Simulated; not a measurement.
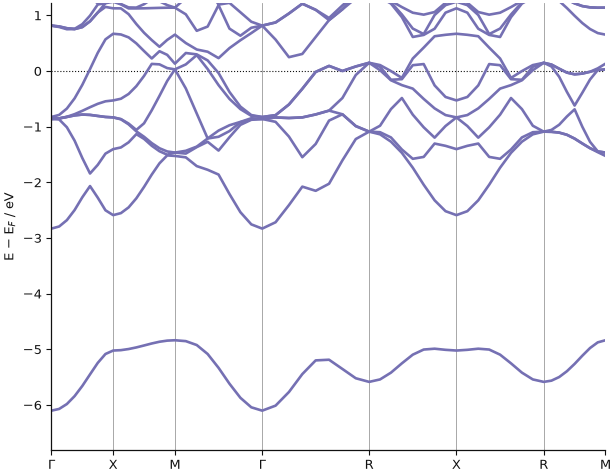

Band structure. Energies are counted from the Fermi level. The path runs straight from each named point to the next.

Calculation on La3In, space group Pm-3m, 4 atoms in the cell.

DFT with r2SCAN, PAW plane waves, no spin polarisation, 7×7×7 k mesh, 500 eV cutoff.

> Metal, semiconductor or insulator?

A metal: 3 bands cross the Fermi level along this path.

> On which lines of the path do bands cross the Fermi level?

Bands cross the Fermi level on every line of the path.

The structure was built from a prototype or by substitution, so it need not be a known phase.

Cost: the run behind this (4 atoms in its input) took 25 s of wall time on one thread (processor not recorded). The program was a development build.
